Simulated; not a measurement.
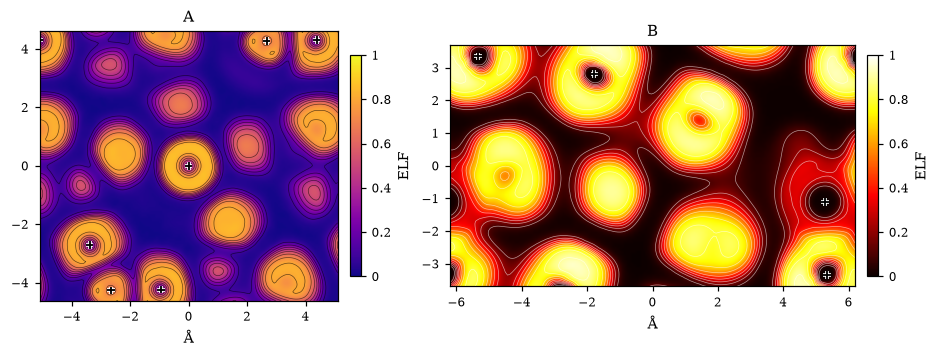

The electron localisation function of 2 systems, each on a plane through atoms (crosses mark nuclei in the plane).

Level of theory: DFT, PBE, plane-wave PAW, default files, with spin-orbit coupling, frozen cores.

System 1: GeS2, the (001) plane of the calculation cell. Space group Fdd2; computed pressure about 2 GPa in this cell.

```
CELL_PARAMETERS angstrom
0.00000 11.17000 3.43000
5.83000 0.00000 3.43000
5.83000 11.17000 0.00000
ATOMIC_POSITIONS crystal
Ge 0.00596 0.00596 0.99404
Ge 0.25596 0.25596 0.24404
Ge 0.00333 0.97156 0.27448
Ge 0.97156 0.00333 0.75063
Ge 0.49937 0.97552 0.27844
Ge 0.97552 0.49937 0.24667
S 0.23485 0.17807 0.91594
S 0.17807 0.23485 0.67114
S 0.57886 0.33406 0.07193
S 0.33406 0.57886 0.01515
S 0.66080 0.02394 0.30193
S 0.02394 0.66080 0.01333
S 0.23667 0.94807 0.22606
S 0.94807 0.23667 0.58920
S 0.75229 0.61320 0.50402
S 0.61320 0.75229 0.13049
S 0.11951 0.74598 0.63680
S 0.74598 0.11951 0.49771
```

System 2: YVO4, the (111) plane of the conventional cell. Space group I4₁/amd; computed pressure about 3 GPa in this cell.

```cif
data_structure
_symmetry_space_group_name_H-M 'P 1'
_symmetry_Int_Tables_number 1
_cell_length_a 7.1183
_cell_length_b 7.1183
_cell_length_c 6.2893
_cell_angle_alpha 90.000
_cell_angle_beta 90.000
_cell_angle_gamma 90.000
_cell_volume 318.68
loop_
_atom_site_label
_atom_site_type_symbol
_atom_site_fract_x
_atom_site_fract_y
_atom_site_fract_z
_atom_site_occupancy
Y1 Y 0.00000 0.50000 0.25000 1
Y2 Y 0.50000 0.00000 0.75000 1
Y3 Y 0.00000 0.00000 0.00000 1
Y4 Y 0.50000 0.50000 0.50000 1
V1 V 0.00000 0.00000 0.50000 1
V2 V 0.50000 0.50000 0.00000 1
V3 V 0.50000 0.00000 0.25000 1
V4 V 0.00000 0.50000 0.75000 1
O1 O 0.00000 0.18513 0.32595 1
O2 O 0.50000 0.68513 0.82595 1
O3 O 0.31487 0.00000 0.07595 1
O4 O 0.81487 0.50000 0.57595 1
O5 O 0.00000 0.81487 0.32595 1
O6 O 0.50000 0.31487 0.82595 1
O7 O 0.68513 0.00000 0.07595 1
O8 O 0.18513 0.50000 0.57595 1
O9 O 0.00000 0.31487 0.92405 1
O10 O 0.50000 0.81487 0.42405 1
O11 O 0.31487 0.50000 0.17405 1
O12 O 0.81487 0.00000 0.67405 1
O13 O 0.50000 0.18513 0.42405 1
O14 O 0.00000 0.68513 0.92405 1
O15 O 0.18513 0.00000 0.67405 1
O16 O 0.68513 0.50000 0.17405 1
```

### Match each panel to its system.

Panel A is system 2, YVO4: the plane holds Y, V and O. V–O (1.71 Å): the ELF peaks at about 0.80 in the valence shell of O, 0.5 Å from its nucleus, and is about 0.30 at the midpoint: no shared electron pair shows on this line. Panel B is system 1, GeS2: the plane holds Ge and S. Ge–S (2.25 Å): the ELF peaks at about 0.85 in the valence shell of S, 0.9 Å from its nucleus, and is about 0.75 at the midpoint.

Of two timed runs behind this (inputs of 12 to 18 atoms), the shorter needed 35 s of wall time and the longer 4.1 min, on 1 to 4 threads of AMD EPYC 9R45 (Zen 5). Launch command of the longer: `dft run input.yaml --threads 4 --pin off --max-ram 8192MiB --backend cpu --events-out ev --progress --plain --runs-dir out`. The hosts were shared, so the times are rough. The program was a development build.
